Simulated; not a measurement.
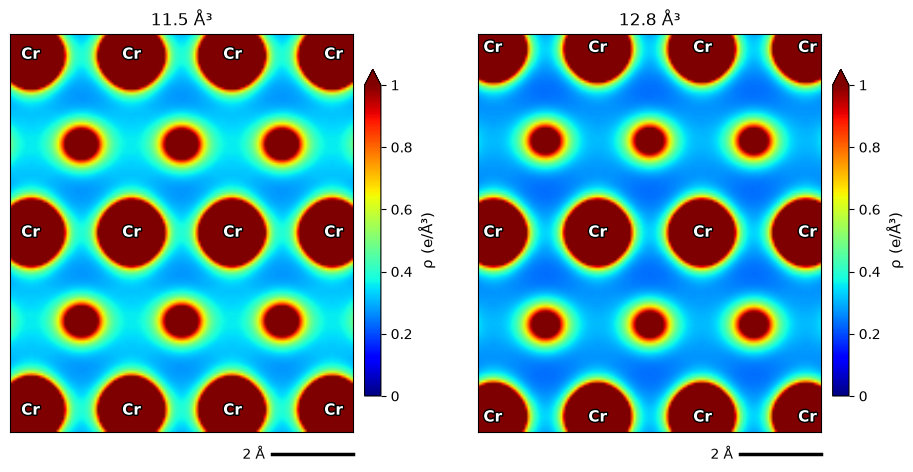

Cr. The valence pseudo-density of cells scaled evenly to different volumes (given per atom above each panel), on the (100) plane of each (indices in the axes of the cell below), at one length scale and on one colour scale.

A generated structure, not necessarily the stable one; the program warned that a starting moment wasn't kept; spin-polarised, but the moments vanished.

The calculation used an electronic-structure code, DFT, PBEsol, plane waves (420 eV) with PAW, scalar-relativistic.

Core electrons are frozen (PAW), and the valence fields are smoothed inside the atomic spheres.

The largest cell:

```cif
data_structure
_symmetry_space_group_name_H-M 'P 1'
_symmetry_Int_Tables_number 1
_cell_length_a 2.5633
_cell_length_b 2.5633
_cell_length_c 9.0312
_cell_angle_alpha 90.000
_cell_angle_beta 90.000
_cell_angle_gamma 120.000
_cell_volume 51.39
loop_
_atom_site_label
_atom_site_type_symbol
_atom_site_fract_x
_atom_site_fract_y
_atom_site_fract_z
_atom_site_occupancy
Cr1 Cr 0.00000 0.00000 0.00000 1
Cr2 Cr 0.00000 0.00000 0.50000 1
Cr3 Cr 0.33333 0.66667 0.25000 1
Cr4 Cr 0.66667 0.33333 0.75000 1
```

| volume (Å³/atom) | Cr–Cr contact in the plane (Å) | ρ at its midpoint (e/Å³) | pressure (GPa) | 
| --- | --- | --- | --- |
| 11.47 | 2.468 | 0.390 | 0.0 | 
| 11.93 | 2.501 | ? | ? | 
| 12.85 | 2.563 | 0.335 | −23.1 | 

What values belong in the row with question marks?

Answer. Over the known rows ln ρ falls by 1.60 per Å of Cr–Cr distance (the line through the two), which gives 0.370 e/Å³ at 2.501 Å; the calculation gives 0.370 e/Å³. For the pressure, a straight line in volume between the neighbouring rows gives −7.7 GPa; the calculation gives −9.4, lower because pressure rises ever faster on compression.

Timing: 3 timed runs behind this (PBEsol equation of state; inputs of 4 atoms) took 28 to 39 s of wall time each, on 2 threads of Arm Neoverse V1. The hosts were shared, so the times are rough. The program was a development build.
